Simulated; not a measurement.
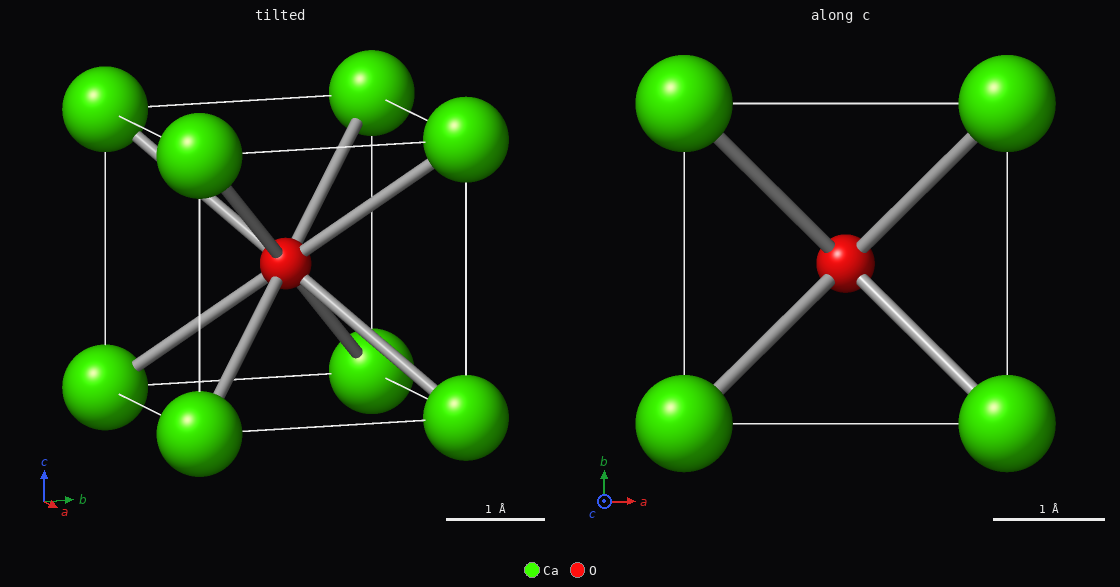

We look at a ball-and-stick model of the crystal slightly off an axis and along the c axis. The edges of the unit cell are marked.

CaO, a = 2.930 Å, b = 2.903 Å, c = 2.903 Å, α = 90.00°, β = 90.00°, γ = 90.00°. Strictly the space group is P4/mmm (No. 123, within 0.01 Å). It is a distorted form of a primitive cubic structure, space group Pm-3m (No. 221) within 0.25 Å: caesium chloride (CsCl, B2) type. The structure was taken from a structure type filled with these elements by a generator (whether the compound takes this form wasn't checked). The cell was then strained or its atoms displaced on purpose. A calculation with the program used it as input.

This one geometry was computed with an electronic-structure code (DFT, plane waves, PAW) at three levels of theory: PBE, HSE06 and r2SCAN. It was relaxed with r2SCAN and then strained.

### Which level gives the highest pressure at this volume, and what does that say about its equilibrium volume?

Highest: PBE (2.5 GPa), which points to the largest equilibrium volume. Lowest, with the smallest volume: r2SCAN (-1.1 GPa). Levels within 0.5 GPa of each other can't be told apart.

### How does the band gap change with the level of theory?

PBE: a gap of 2.75 eV, indirect; r2SCAN: a gap of 3.25 eV, indirect; HSE06: a gap of 4.45 eV, indirect.

### Collect the results in a table.

| level | cutoff (eV) | k-mesh of the run's cell | gap (eV) | pressure (GPa) |
| --- | --- | --- | --- | --- |
| PBE | 420 | 8×8×8 | 2.75 | 2.5 |
| HSE06 | 420 | 6×6×6 | 4.45 | -0.6 |
| r2SCAN | 500 | 8×8×8 | 3.25 | -1.1 |

Gaps are taken on the k-mesh, the band path or extra points of each run.

Wall-clock times with 2 atoms in the input: PBE single point, 0.61 s; r2SCAN single point, 1.4 s; HSE06 single point, 10 s. They ran on 4 threads (processor not recorded). Each time covers all that its run computed. The program was a development build.
